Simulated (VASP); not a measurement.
System: LaN.

Input

```
SYSTEM = LaN
PREC     = Accurate       ! precision mode
ENCUT    = 520            ! plane-wave cutoff, eV
EDIFF    = 1E-7           ! SCF threshold, eV
ISMEAR   = -1             ! smearing method
SIGMA    = 0.02           ! smearing width, eV
LREAL    = .FALSE.        ! projectors in reciprocal space
LASPH    = .TRUE.         ! aspherical terms in the spheres
NELM     = 100            ! most SCF steps
ALGO     = Normal         ! electronic algorithm
ISIF     = 2              ! what is computed and relaxed
LWAVE    = .FALSE.        ! write WAVECAR
LCHARG   = .TRUE.         ! write CHGCAR
METAGGA  = R2SCAN         ! meta-GGA
LMIXTAU  = .TRUE.       
LELF     = .TRUE.         ! ELF
LVHAR    = .TRUE.       
NBANDS   = 15             ! bands
ISTART   = 1
```

Launched as:

```sh
cat potpaw_PBE.64/La/POTCAR potpaw_PBE.64/N/POTCAR > POTCAR
cp INCAR.step1 INCAR
mpirun -np 1 vasp_std > vasp.out
cp INCAR.step2 INCAR
mpirun -np 1 vasp_std > vasp.out
```

Below, planes, directions and counts refer to the conventional cell (a = 3.97 Å, b = 3.97 Å, c = 5.09 Å, α = 90.00°, β = 90.00°, γ = 90.00°).

Space group I4/mmm; a generated structure, not necessarily the stable one; changed on purpose from its base cell (epitaxial xy strain +5.8%); computed pressure about −7 GPa in this cell.

All numbers below come from Kohn-Sham DFT of a periodic cell, r2SCAN, VASP PAW PBE potentials, recommended in VASP 6.6.1.

Predict the valence pseudo-density and electron localisation function between the atoms.

Answer. La–N (2.55 Å): ρ is about 0.39 e/Å³ halfway; the ELF is about 0.20 at the midpoint (a closed-shell, largely ionic contact).

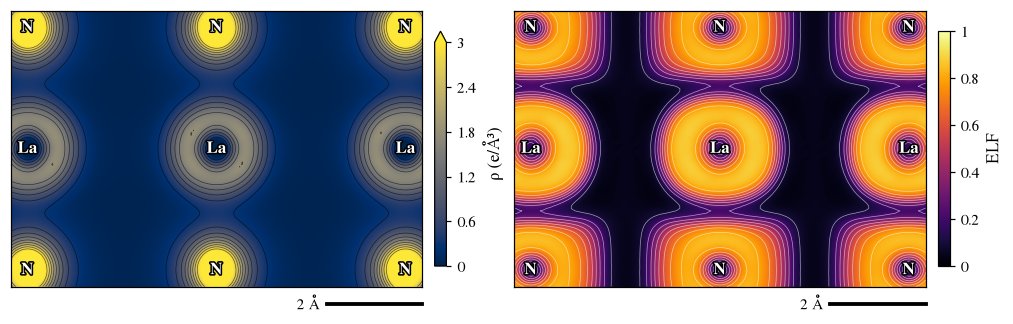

Computed valence pseudo-density and electron localisation function on the (100) plane of the conventional cell, in this order. 

Core electrons are frozen (PAW), and the valence fields are smoothed inside the atomic spheres.

The r2SCAN single point behind this (2 atoms in its input) took 2.2 min on one MPI rank of AMD EPYC 9R45 (Zen 5). The host was shared with other jobs.
